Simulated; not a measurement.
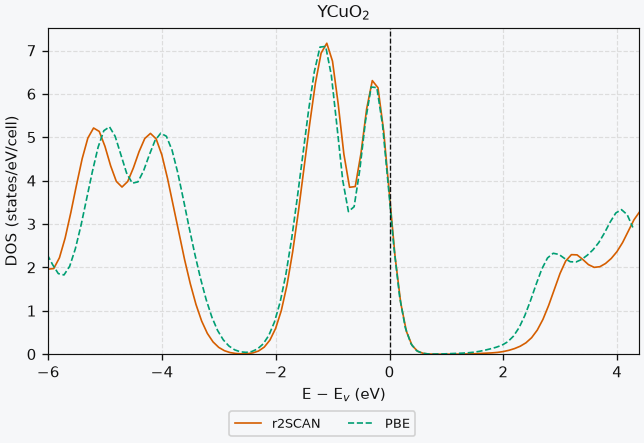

Total densities of states of YCuO2, space group R-3m (No. 166), 4 atoms in the primitive cell, relaxed with r2SCAN, then under −2.5 % hydrostatic strain (a = 3.348 Å, c = 13.970 Å (hexagonal axes)), by two methods on the same cell. The DOS curves are built from the levels of the k mesh with Gaussians 0.55 eV wide, which also blur the band edges; ripples of that width can come from the mesh. Each is counted from its own valence-band top.

### What changes from one method to the other?

r2SCAN gives a gap of 1.59 eV and PBE gives a gap of 1.13 eV.

Settings. r2SCAN: built-in PAW set, no spin polarisation, no spin-orbit coupling, 8×8×8 k mesh, 500 eV cutoff, fixed occupations. PBE: built-in PAW set, no spin polarisation, no spin-orbit coupling, 8×8×8 k mesh, 420 eV cutoff, Fermi-Dirac smearing of 0.02 eV.

Gaps are the smallest over all k points computed. The cell is at 16 GPa in PBE and 12 GPa in r2SCAN. LDA, GGA and most meta-GGA functionals understate gaps. The cell was built by a generator and needn't be a form met in nature. r2SCAN: the PAW data sets were made with another functional.

Wall times with 4 atoms in the input: PBE single point, 4.6 s; r2SCAN single point, 12 s. They ran on 2 threads of Intel Xeon at 2.5 GHz (Skylake/Cascade Lake). The times give a sense of scale, and aren't a controlled comparison. The hosts were shared with other jobs. The program was a development build.
